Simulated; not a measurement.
**Single-point calculation, with input and output: KCrSe$_{2}$ (part 2 of 2)**

Continued. System: KCrSe$_{2}$ (R-3m, 4 atoms in the cell). Method: DFT, PBE, plane waves, PAW, Ueff = 8 eV on Cr d, no spin polarisation; cutoff 420 eV, 6×6×6 k-mesh, Gaussian smearing of 0.0141 eV. The structure is a generated one, with these elements put on the sites of a known structure type; it need not be a known phase.

Geometry of the input (Å; fractional positions):
```
3.7866  0.0000  0.0000
-1.8933  3.2793  0.0000
0.0000  -2.1862  7.3819
Se 0.2760  0.5520  0.8280
Se 0.7240  0.4480  0.1720
K  0.5000  0.0000  0.5000
Cr 0.0000  0.0000  0.0000
```

Output, continued
```
SCF iter   1: F=—  HF=-15847.369343 eV  |F-HF|=—  |Δ(HF+E_count)|=         —  Δρ=1.01e-2  dr2=4.82e-2  ethr=8.77e-5  ⟨swp⟩=1.0  Hψ=4875  notcnv=0
preconditioner: auto → LDOS  [metal: Δε(μ)=0.004 eV  Ē_g=10.081 eV  σ=0.014 eV  W_gap=0.18  n_scr=28 (ndim 8)  ℏωp=19.4 eV  f_vac=0.076  D(μ)=13.01/eV (n_scr^D=178)  β→1.0]
SCF iter   2: F=—  HF=-15847.694216 eV  |F-HF|=—  |Δ(HF+E_count)|=   3.25e-1  Δρ=1.90e-2  dr2=1.24e-1  ethr=8.76e-5  ⟨swp⟩=2.4  Hψ=1712  notcnv=0
SCF iter   3: F=—  HF=-15847.812417 eV  |F-HF|=—  |Δ(HF+E_count)|=   1.18e-1  Δρ=2.20e-2  dr2=1.73e-1  ethr=8.76e-5  ⟨swp⟩=2.0  Hψ=1297  notcnv=0  defer=8
SCF iter   4: F=—  HF=-15847.974881 eV  |F-HF|=—  |Δ(HF+E_count)|=   1.62e-1  Δρ=2.58e-2  dr2=2.70e-1  ethr=8.76e-5  ⟨swp⟩=2.3  Hψ=1648  notcnv=0  defer=11
SCF iter   5: F=—  HF=-15848.080550 eV  |F-HF|=—  |Δ(HF+E_count)|=   1.06e-1  Δρ=2.85e-2  dr2=3.46e-1  ethr=8.76e-5  ⟨swp⟩=2.5  Hψ=1660  notcnv=0  defer=28
SCF iter   6: F=—  HF=-15847.916166 eV  |F-HF|=—  |Δ(HF+E_count)|=   1.64e-1  Δρ=2.36e-2  dr2=2.12e-1  ethr=8.76e-5  ⟨swp⟩=2.4  Hψ=1408  notcnv=0  defer=32
SCF iter   7: F=—  HF=-15848.071332 eV  |F-HF|=—  |Δ(HF+E_count)|=   1.55e-1  Δρ=2.71e-2  dr2=2.93e-1  ethr=8.76e-5  ⟨swp⟩=2.3  Hψ=1419  notcnv=0  defer=33
SCF iter   8: F=—  HF=-15847.785147 eV  |F-HF|=—  |Δ(HF+E_count)|=   2.86e-1  Δρ=2.27e-2  dr2=1.94e-1  ethr=8.76e-5  ⟨swp⟩=2.2  Hψ=1708  notcnv=0  defer=33
SCF iter   9: F=—  HF=-15847.548330 eV  |F-HF|=—  |Δ(HF+E_count)|=   2.37e-1  Δρ=1.71e-2  dr2=1.32e-1  ethr=8.76e-5  ⟨swp⟩=2.8  Hψ=2299  notcnv=0  defer=34
SCF iter  10: F=—  HF=-15847.445369 eV  |F-HF|=—  |Δ(HF+E_count)|=   1.03e-1  Δρ=2.78e-2  dr2=4.51e-1  ethr=8.76e-5  ⟨swp⟩=2.2  Hψ=1445  notcnv=0  defer=34  recentre
SCF iter  11: F=—  HF=-15847.471016 eV  |F-HF|=—  |Δ(HF+E_count)|=   2.56e-2  Δρ=1.71e-2  dr2=1.25e-1  ethr=8.76e-5  ⟨swp⟩=3.0  Hψ=2376  notcnv=0  defer=33
SCF iter  12: F=—  HF=-15847.441342 eV  |F-HF|=—  |Δ(HF+E_count)|=   2.97e-2  Δρ=1.86e-2  dr2=1.77e-1  ethr=8.76e-5  ⟨swp⟩=2.0  Hψ=1234  notcnv=0  defer=33
SCF iter  13: F=—  HF=-15847.646945 eV  |F-HF|=—  |Δ(HF+E_count)|=   2.06e-1  Δρ=1.72e-2  dr2=1.85e-1  ethr=8.76e-5  ⟨swp⟩=2.1  Hψ=2052  notcnv=0  defer=33
SCF iter  14: F=—  HF=-15847.689723 eV  |F-HF|=—  |Δ(HF+E_count)|=   4.28e-2  Δρ=1.70e-2  dr2=1.83e-1  ethr=8.76e-5  ⟨swp⟩=2.0  Hψ=1289  notcnv=0  defer=32
SCF iter  15: F=—  HF=-15847.711532 eV  |F-HF|=—  |Δ(HF+E_count)|=   2.18e-2  Δρ=1.93e-2  dr2=2.48e-1  ethr=8.76e-5  ⟨swp⟩=2.3  Hψ=1458  notcnv=0  defer=32
SCF iter  16: F=—  HF=-15847.758049 eV  |F-HF|=—  |Δ(HF+E_count)|=   4.65e-2  Δρ=1.71e-2  dr2=3.60e-1  ethr=8.76e-5  ⟨swp⟩=2.6  Hψ=2145  notcnv=0  defer=32
SCF iter  17: F=—  HF=-15847.845181 eV  |F-HF|=—  |Δ(HF+E_count)|=   8.71e-2  Δρ=2.42e-2  dr2=6.38e-1  ethr=8.76e-5  ⟨swp⟩=2.4  Hψ=1995  notcnv=0  defer=32
SCF iter  18: F=—  HF=-15848.196452 eV  |F-HF|=—  |Δ(HF+E_count)|=   3.51e-1  Δρ=1.99e-2  dr2=5.10e-1  ethr=8.76e-5  ⟨swp⟩=2.8  Hψ=2233  notcnv=0  defer=35
SCF iter  19: F=—  HF=-15848.309154 eV  |F-HF|=—  |Δ(HF+E_count)|=   1.13e-1  Δρ=2.00e-2  dr2=4.77e-1  ethr=8.76e-5  ⟨swp⟩=3.2  Hψ=2380  notcnv=0  defer=35
SCF iter  20: F=—  HF=-15848.263694 eV  |F-HF|=—  |Δ(HF+E_count)|=   4.55e-2  Δρ=1.87e-2  dr2=5.97e-1  ethr=8.76e-5  ⟨swp⟩=2.8  Hψ=2256  notcnv=0  defer=36
SCF iter  21: F=—  HF=-15848.352496 eV  |F-HF|=—  |Δ(HF+E_count)|=   8.88e-2  Δρ=1.42e-2  dr2=1.46e-1  ethr=8.76e-5  ⟨swp⟩=3.1  Hψ=2231  notcnv=0  defer=36
SCF iter  22: F=—  HF=-15848.338385 eV  |F-HF|=—  |Δ(HF+E_count)|=   1.41e-2  Δρ=1.57e-2  dr2=2.22e-1  ethr=8.76e-5  ⟨swp⟩=2.9  Hψ=1742  notcnv=0  defer=32
SCF iter  23: F=—  HF=-15848.355546 eV  |F-HF|=—  |Δ(HF+E_count)|=   1.72e-2  Δρ=7.11e-3  dr2=3.58e-2  ethr=8.76e-5  ⟨swp⟩=2.6  Hψ=1748  notcnv=0  defer=33
SCF iter  24: F=—  HF=-15848.380699 eV  |F-HF|=—  |Δ(HF+E_count)|=   2.52e-2  Δρ=2.55e-3  dr2=6.40e-3  ethr=6.51e-5  ⟨swp⟩=2.8  Hψ=2149  notcnv=0  defer=33
SCF iter  25: F=—  HF=-15848.387243 eV  |F-HF|=—  |Δ(HF+E_count)|=   6.54e-3  Δρ=1.57e-3  dr2=2.97e-3  ethr=1.16e-5  ⟨swp⟩=2.1  Hψ=1443  notcnv=0  defer=35
SCF iter  26: F=—  HF=-15848.388019 eV  |F-HF|=—  |Δ(HF+E_count)|=   7.76e-4  Δρ=5.68e-4  dr2=2.46e-4  ethr=5.39e-6  ⟨swp⟩=2.0  Hψ=1351  notcnv=0  defer=35
SCF iter  27: F=—  HF=-15848.388082 eV  |F-HF|=—  |Δ(HF+E_count)|=   6.31e-5  Δρ=2.37e-4  dr2=3.36e-5  ethr=4.48e-7  ⟨swp⟩=2.0  Hψ=1809  notcnv=0  defer=35
SCF iter  28: F=—  HF=-15848.388082 eV  |F-HF|=—  |Δ(HF+E_count)|=   4.40e-7  Δρ=9.55e-5  dr2=3.58e-6  ethr=6.10e-8  ⟨swp⟩=2.0  Hψ=1873  notcnv=0  defer=35
SCF iter  29: F=—  HF=-15848.388084 eV  |F-HF|=—  |Δ(HF+E_count)|=   2.04e-6  Δρ=2.87e-5  dr2=2.40e-7  ethr=6.51e-9  ⟨swp⟩=2.0  Hψ=1255  notcnv=0  defer=35
SCF iter  30: F=-15848.388085 eV  HF=-15848.388085 eV  |F-HF|=9.13e-10  |Δ(HF+E_count)|=   3.76e-7  Δρ=1.10e-5  dr2=7.39e-8  ethr=1.82e-10  ⟨swp⟩=9.5  Hψ=6733  notcnv=0
SCF 2 converged in 30 iterations: F = -15848.388085 eV  dr2 = 7.39e-8
The result is that of the SCF that stage 1 started: 1.3 eV lower in free energy than the state whose close was followed first; 47 iterations were spent on what was left
SCF converged after 30 iterations
Free energy (F): -15848.388085 eV
Harris-Foulkes:  -15848.388085 eV  (|F-HF|=9.13e-10)
Internal energy: -15848.387551 eV  (E = F + TS)
E sigma→0 (E₀):  -15848.387818 eV
Entropy (-TS):   -0.000534 eV (-0.133 meV/atom)
Fermi energy:    9.599870 eV
--- Per-component energies (eV) ---
  E_band       = -1093.394627
  E_kinetic    = 837.927014
  E_local      = -8467.005349  (includes V_loc(G=0)·N_el)
  E_nonlocal   = -1096.687158
  E_hartree    = 4006.502968
  E_xc         = -483.967793
  E_vxc        = -540.284589  (∫ρ·V_xc dr)
  E_hubbard    = 4.631409  (on-site DFT+U / exact-exchange correction)
  E_vhub       = -9.864968  (the Hubbard potential's part of the band-sum identity)
  E_paw        = -5800.337481  (= ΣΔE_a)
  E_vpaw       = 169.507869  (= ΣTr[D̂ρ^β])
  E_aug_tail   = -0.000817  (compensation charges beyond the density's cutoff)
  E_ewald      = -4849.450344
  E_smearing   = -0.000534  (= −TS)
  E_closure    = 0.000000  (closes the sum)
  Σ components = -15848.388085   (vs F -15848.388085, Δ=0.00e0)
--- Forces (eV/Å), atoms counted from 1 ---
  atom   1  Se    -0.00000003    -0.00000023    -1.11359188
  atom   2  Se     0.00000003     0.00000023     1.11359188
  atom   3  K      0.00000000    -0.00000000     0.00000000
  atom   4  Cr     0.00000000    -0.00000000     0.00000000
  max |Σ_I F_I| component: 2.22e-16 eV/Å
--- Stress (GPa, compression-positive) ---
        8.024858      -0.000000      -0.000000
       -0.000000       8.024858      -0.000001
       -0.000000      -0.000001       5.419828
  P = ⅓ Tr σ = 7.1565 GPa (71.565 kbar)
--- Band table (eV; the first three rows and the last of 32) ---
  k-point 0: bands = ["-62.4714", "-38.3047", "-38.3047", "-38.3045", "-38.3045", "-38.3036", "-38.3035", "-38.2947", "-38.2947", "-38.2947", "-38.2947", "-34.0180", "-34.0180", "-33.4968", "-21.6973", "-5.3872", "-5.0632", "-5.0632", "-5.0173", "-3.2236", "3.0358", "5.0996", "5.0996", "6.7918", "8.0249", "8.5091", "8.5091", "10.8868", "10.8868", "11.2752", "12.3352", "12.3352", "13.5294"]
  k-point 1: bands = ["-62.4713", "-38.3047", "-38.3047", "-38.3045", "-38.3045", "-38.3036", "-38.3035", "-38.2947", "-38.2947", "-38.2947", "-38.2947", "-34.0180", "-34.0180", "-33.4968", "-21.6970", "-5.4793", "-5.0632", "-5.0632", "-4.8741", "-3.2904", "3.0990", "5.1021", "5.1021", "6.8071", "7.8153", "8.4891", "8.4891", "10.9228", "10.9228", "11.4818", "12.3387", "12.3387", "13.4844"]
  k-point 2: bands = ["-62.4712", "-38.3047", "-38.3047", "-38.3045", "-38.3045", "-38.3036", "-38.3035", "-38.2947", "-38.2947", "-38.2947", "-38.2947", "-34.0180", "-34.0180", "-33.4968", "-21.6962", "-5.5907", "-5.0631", "-5.0631", "-4.6391", "-3.4447", "3.2318", "5.1070", "5.1070", "6.8646", "7.4083", "8.4503", "8.4503", "10.9944", "10.9944", "11.8108", "12.3458", "12.3458", "13.6012"]
  k-point 31: bands = ["-62.4688", "-38.3048", "-38.3047", "-38.3047", "-38.3034", "-38.3027", "-38.3027", "-38.2949", "-38.2945", "-38.2945", "-38.2943", "-34.0282", "-34.0282", "-33.4935", "-21.6451", "-5.3907", "-5.3893", "-5.0995", "-3.5476", "-3.5473", "4.1709", "4.9311", "5.0416", "5.3029", "6.1590", "6.2026", "6.2354", "9.5384", "9.6387", "12.9132", "13.0446", "13.2129", "13.7323"]
Occupation matrices written to [file]
```

File rho_z.tsv
```
# z_ang	rho[e/angstrom^3]
# format = dft-planar-average/11
# lattice	3.786564721	-0.000000289	-0.000000085
# lattice	-1.893282111	3.279261386	-0.000000624
# lattice	-0.000000000	-2.186172661	7.381949444
# sites	4
# site	34	0.000000138	0.000001242	6.112253772
# site	34	1.893282473	1.093087194	1.269694963
# site	19	1.893282361	-1.093086475	3.690974679
# site	24	0.000000000	0.000000000	0.000000000
0.000000	1.357447e0
0.142572	1.239085e0
0.285143	9.670858e-1
0.427715	6.975661e-1
0.570286	5.323704e-1
0.712858	4.990358e-1
0.855429	6.170890e-1
0.998001	9.161821e-1
1.140573	1.327315e0
1.283144	1.602503e0
1.425716	1.504242e0
1.568287	1.107309e0
1.710859	6.931580e-1
1.853431	4.205140e-1
1.996002	2.753058e-1
2.138574	1.989469e-1
2.281145	1.523232e-1
2.423717	1.187608e-1
2.566288	9.742614e-2
2.708860	9.010344e-2
2.851432	1.005992e-1
2.994003	1.357640e-1
3.136575	2.014827e-1
3.279146	2.956828e-1
3.421718	4.016605e-1
3.564290	4.935816e-1
3.706861	5.515737e-1
3.849433	5.706411e-1
3.992004	5.515737e-1
4.134576	4.935816e-1
4.277147	4.016605e-1
4.419719	2.956828e-1
4.562291	2.014827e-1
4.704862	1.357640e-1
4.847434	1.005992e-1
4.990005	9.010344e-2
5.132577	9.742614e-2
5.275149	1.187608e-1
5.417720	1.523232e-1
5.560292	1.989469e-1
5.702863	2.753058e-1
5.845435	4.205140e-1
5.988006	6.931580e-1
6.130578	1.107309e0
6.273150	1.504242e0
6.415721	1.602503e0
6.558293	1.327315e0
6.700864	9.161821e-1
6.843436	6.170890e-1
6.986007	4.990358e-1
7.128579	5.323704e-1
7.271151	6.975661e-1
7.413722	9.670858e-1
7.556294	1.239085e0
```

File v_z.tsv
```
# z_ang	v_es[eV]	v_tot[eV]
# format = dft-planar-average/11
# xc	pbe
# density_cutoff_ev	1680
# datasets	Se=:simpson_from_first_knot:soft	K=:simpson_from_first_knot:soft	Cr=:simpson_from_first_knot:soft
# lattice	3.786564721	-0.000000289	-0.000000085
# lattice	-1.893282111	3.279261386	-0.000000624
# lattice	-0.000000000	-2.186172661	7.381949444
# sites	4
# site	34	0.000000138	0.000001242	6.112253772
# site	34	1.893282473	1.093087194	1.269694963
# site	19	1.893282361	-1.093086475	3.690974679
# site	24	0.000000000	0.000000000	0.000000000
0.000000	1.882052e0	-1.031700e1
0.142572	1.872013e0	-1.019060e1
0.285143	1.842051e0	-9.861448e0
0.427715	1.788268e0	-9.501184e0
0.570286	1.993200e0	-9.011001e0
0.712858	2.725138e0	-8.211330e0
0.855429	3.790598e0	-7.249594e0
0.998001	4.724757e0	-6.475464e0
1.140573	5.326871e0	-5.990736e0
1.283144	5.757979e0	-5.546109e0
1.425716	6.103162e0	-5.007306e0
1.568287	6.405350e0	-4.323710e0
1.710859	6.726240e0	-3.483689e0
1.853431	7.161382e0	-2.459300e0
1.996002	7.867250e0	-1.164289e0
2.138574	8.894662e0	4.557099e-1
2.281145	9.927238e0	2.106368e0
2.423717	1.048507e1	3.196028e0
2.566288	1.051395e1	3.597274e0
2.708860	1.019486e1	3.470199e0
2.851432	9.543378e0	2.784906e0
2.994003	8.467524e0	1.440686e0
3.136575	6.961926e0	-5.165865e-1
3.279146	5.240252e0	-2.769732e0
3.421718	3.606242e0	-4.921050e0
3.564290	2.313329e0	-6.643224e0
3.706861	1.498951e0	-7.739968e0
3.849433	1.223399e0	-8.114791e0
3.992004	1.498951e0	-7.739968e0
4.134576	2.313329e0	-6.643224e0
4.277147	3.606242e0	-4.921050e0
4.419719	5.240252e0	-2.769732e0
4.562291	6.961926e0	-5.165865e-1
4.704862	8.467524e0	1.440686e0
4.847434	9.543378e0	2.784906e0
4.990005	1.019486e1	3.470199e0
5.132577	1.051395e1	3.597274e0
5.275149	1.048507e1	3.196028e0
5.417720	9.927238e0	2.106368e0
5.560292	8.894662e0	4.557099e-1
5.702863	7.867250e0	-1.164289e0
5.845435	7.161382e0	-2.459300e0
5.988006	6.726240e0	-3.483689e0
6.130578	6.405350e0	-4.323710e0
6.273150	6.103162e0	-5.007306e0
6.415721	5.757979e0	-5.546109e0
6.558293	5.326871e0	-5.990736e0
6.700864	4.724757e0	-6.475464e0
6.843436	3.790598e0	-7.249594e0
6.986007	2.725138e0	-8.211330e0
7.128579	1.993200e0	-9.011001e0
7.271151	1.788268e0	-9.501184e0
7.413722	1.842051e0	-9.861448e0
7.556294	1.872013e0	-1.019060e1
```

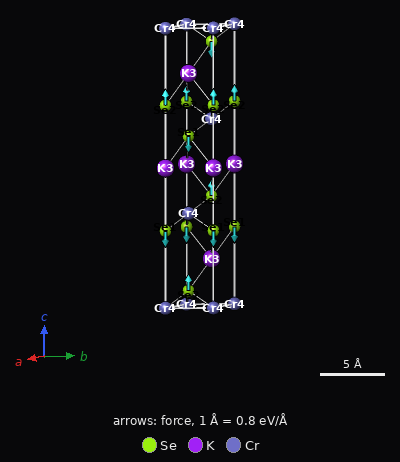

**Figure 1.** Forces on the atoms as teal arrows (ball-and-stick view of the cell 3 times as large as that of the calculation, set on its symmetry axes, seen at an oblique angle; atoms are numbered from 1 in the order of the input). The largest act on Se1, Se2 (1.11 eV/Å). The geometry is not a stationary point of this energy.

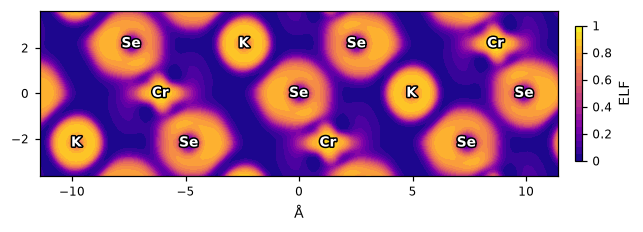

**Figure 2.** ELF on the (110) plane of the conventional cell. The plane passes through Se, K and Cr nuclei. Cr–Se (2.53 Å): the ELF is about 0.60 at the midpoint. K–Se (3.26 Å): the ELF peaks at about 0.80 in the valence shell of Se, 0.9 Å from its nucleus, and drops to about 0.05 between the two atoms (a contact without a shared pair). The strong features right at K and Cr lie inside the PAW spheres (semicore, d or f shells) and say nothing about bonding. In a PAW calculation such maps are meaningful between the atoms, not at the nuclei.

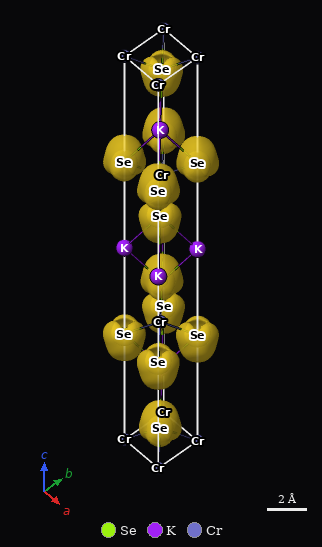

**Figure 3.** Isosurface of the ELF at 0.75 (yellow), seen at an oblique angle. Core shells and regions of very low density are left out. Sticks mark near contacts. The outline is the cell set on symmetry axes. Along the contacts the grid gives the following. Cr–Se (2.53 Å): the ELF is about 0.60 at the midpoint.

Results in brief

- outcome: converged
- space group (tolerance 0.01 Å): R-3m (166)
- electrons treated: 55
- free energy: −15848.3881 eV
- Fermi energy: 9.600 eV
- pressure: 7.16 GPa
- largest force (length of the vector): 1.114 eV/Å
- hardware: 1 thread of AMD EPYC (Zen 3), 64 GiB of memory available, shared host
- wall time: 44 s
- peak memory: 0.55 GiB

Remarks

Settings noted for this run: hamiltonian.hubbard set to {"sites": [{"species": "Cr", "l": "d", "u_eff": 8.0}], "double_counting": "fll"}. The electronic state found may not be the lowest one. The program warns: a screening estimate came out negative during mixing; the structure was made exactly symmetric. The run has no spin polarisation, so a magnetic state may lie lower. The cell is under a pressure of 7.2 GPa at this level, so it is not at its volume of zero pressure.
